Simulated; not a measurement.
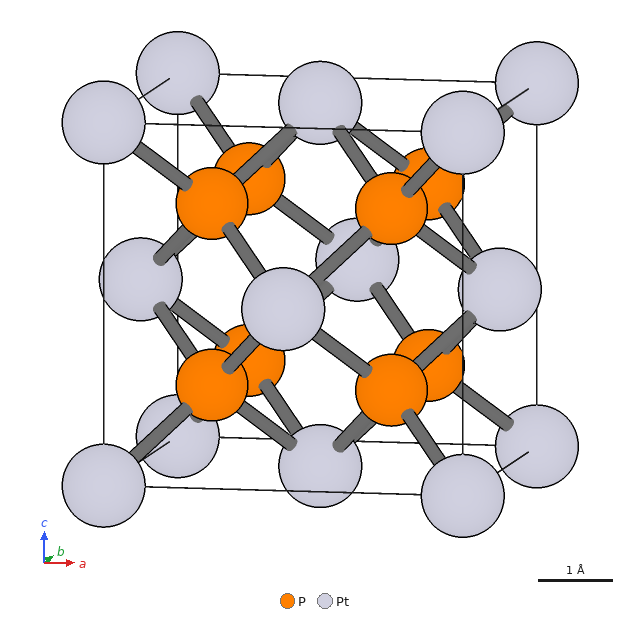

The image is a ball-and-stick drawing of a crystal, viewed slightly off an axis. Thin lines show the conventional unit cell, with boundary atoms drawn in all their periodic places. Cell: a = 4.99 Å, b = 4.99 Å, c = 4.99 Å, α = 90.00°, β = 90.00°, γ = 90.00°.

The picture shows a generated cell, made by putting these elements into a known structure type (the compound may or may not exist in this form); the geometry isn't optimised. The program was used for an electronic-structure calculation on it.

**What is this?**

Chemical formula P$_{2}$Pt. It is face-centred cubic, space group Fm-3m (No. 225). The prototype is antifluorite. It has 12 atoms to the cell (8 P, 4 Pt). P is coordinated by four Pt in a tetrahedral arrangement at about 2.2 Å. Pt is linked to eight P in a cubic arrangement at about 2.2 Å. The bonds build a three-dimensional framework.

Theory: DFT, PAW plane waves, PBE, spin-orbit. Numerical settings: an energy cutoff of 420 eV, k-points about 0.20 Å⁻¹ apart, cold smearing of 0.24 eV, no moments seeded, so the run stays non-magnetic, spinor wavefunctions.

**What is the band gap, if any?**

No gap: in this calculation bands cross the Fermi level.

**What net charge does each kind of atom have (Bader)?**

P +0.37 e; Pt -0.75 e.

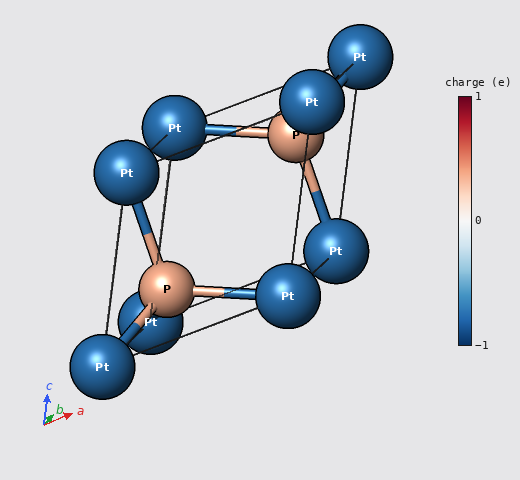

The atoms coloured by those charges. The run's cell of 3 atoms is drawn, so axes and origin can differ from the first picture.

**Are forces and stress small enough to call this relaxed?**

No. All forces vanish to within 0.01 eV/Å. The pressure is 211.1 GPa, so the cell would expand.

The run behind this (3 atoms in its input) took 18 s of wall time on 2 threads (processor not recorded). The program was a development build.
